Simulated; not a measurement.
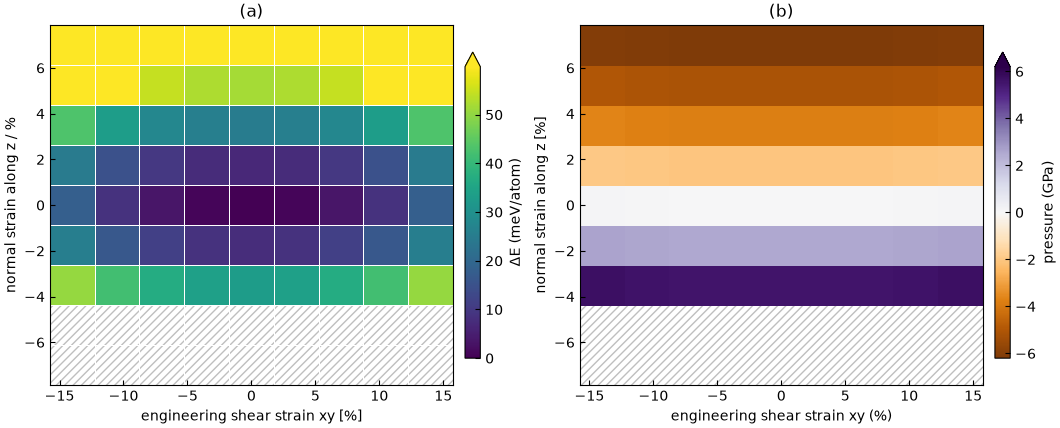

ThS (Fm-3m, No. 225; 2 atoms in the cell). 
- The energy is mapped over two homogeneous strains (x, y and z along the cube axes).
- The first coordinate is: engineering shear strain xy; the second: normal strain along z.
- Nothing is relaxed (symmetry fixes all fractional coordinates).
- The scan uses a 9 × 9 grid; 35 points were computed and 28 follow by symmetry. At 18 points there is no value.
- Points are written as (first, second).
- Energies: meV/atom, counted from the lowest grid point.
- Level of theory: DFT PBEsol, scalar-relativistic, plane waves, PAW. Settings: cutoff 420 eV, k-mesh 14×14×14, gaussian smearing 0.15 eV, no spin polarisation.

Panel (a) is the energy; panel (b) is the computed pressure, in GPa.

The picture shows one coloured cell a grid point, one colour for all values above the top of the scale, hatched blanks where no value was computed.

How does the pressure vary over the map, and what is it at the lowest grid point?

Answer. It runs from −6.2 GPa at (−3.5 %, 7.00 %) to 5.7 GPa at (−14.0 %, −3.50 %). At the lowest grid point, (0.0 %, 0.00 %), it is 0.0 GPa.

| normal strain along z ↓, engineering shear strain xy → | −14.0 | −10.5 | −7.0 | −3.5 | 0.0 | 3.5 | 7.0 | 10.5 | 14.0 |
| --- | --- | --- | --- | --- | --- | --- | --- | --- | --- |
| 7.00 | −6.1 | −6.2 | −6.2 | −6.2 | −6.2 | −6.2 | −6.2 | −6.2 | −6.1 |
| 5.25 | −5.0 | −5.1 | −5.2 | −5.2 | −5.2 | −5.2 | −5.2 | −5.1 | −5.0 |
| 3.50 | −3.6 | −3.7 | −3.8 | −3.8 | −3.8 | −3.8 | −3.8 | −3.7 | −3.6 |
| 1.75 | −1.9 | −2.0 | −2.1 | −2.1 | −2.1 | −2.1 | −2.1 | −2.0 | −1.9 |
| 0.00 | 0.1 | 0.1 | 0.0 | 0.0 | 0.0 | 0.0 | 0.0 | 0.1 | 0.1 |
| −1.75 | 2.6 | 2.6 | 2.5 | 2.5 | 2.5 | 2.5 | 2.5 | 2.6 | 2.6 |
| −3.50 | 5.7 | 5.6 | 5.6 | 5.6 | 5.6 | 5.6 | 5.6 | 5.6 | 5.7 |
| −5.25 | – | – | – | – | – | – | – | – | – |
| −7.00 | – | – | – | – | – | – | – | – | – |

Cost: a run of the calculation behind this (2 atoms in its input) took 3.9 min of wall time on 2 threads of Arm Neoverse V2. The command was `dft run input.yaml --threads 2 --pin off --max-ram 5120MiB --backend cpu --events-out ev --progress --plain --runs-dir out`. The host was shared, so the time is rough. The program was a development build.
